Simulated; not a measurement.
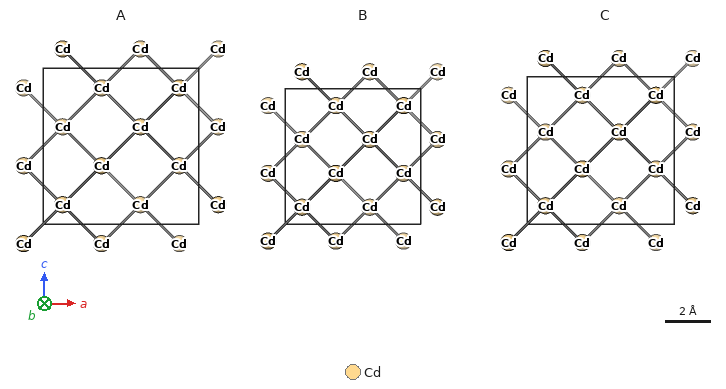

3 geometries from one relaxation of crystalline Cd (a generated structure, set up in Fd-3m), in shuffled order. A ball-and-stick model of the conventional cell (4 times the calculation's cell), seen along the b axis. Lengths and directions refer to the drawn axes.

Phase: diamond.

All numbers below come from an electronic-structure code, DFT, BLYP, plane waves (420 eV) with PAW, scalar-relativistic. (plane-wave cutoff 420 eV; k-point mesh 9 × 9 × 9; occupations fermi dirac; smearing width 0.1 eV; no spin polarisation; cell and atoms relaxed; force threshold 0.01 eV/Å; at most 60 steps)

Q: Order the frames from highest to lowest energy.

A: B, C, A. They are steps 0, 2, 9, at +0.579 eV per cell of the calculation, +62.0 meV per cell of the calculation relative to the last. No atom moves by more than 0.005 Å relative to the cell. Cell: a = b = c 6.155 → 7.076 Å (+15.0 %). Volume +52.0 %. Among the contacts that change: Cd–Cd 2.665 → 3.064 Å. The space group stays Fd-3m (No. 227). After 7 accepted moves (9 points after the start) the energy has fallen by 0.579 eV per cell of the calculation. All forces vanish by symmetry, so only the cell relaxes. The pressure goes from 10.50 to −0.03 GPa. The SCF was repeated twice at an unchanged geometry on a basis and grid sized afresh for the cell, which shifted the energy by 20.9 meV per cell of the calculation at most.

The BLYP relaxation behind this (2 atoms in its input) took 8.4 s (wall time) on 2 threads of Intel Xeon Platinum 8488C (Sapphire Rapids). The command was `dft run input.yaml --threads 2 --pin off --max-ram 5120MiB --backend cpu --events-out ev --progress --plain --runs-dir out`. The host was shared with other jobs. The program was a development build.
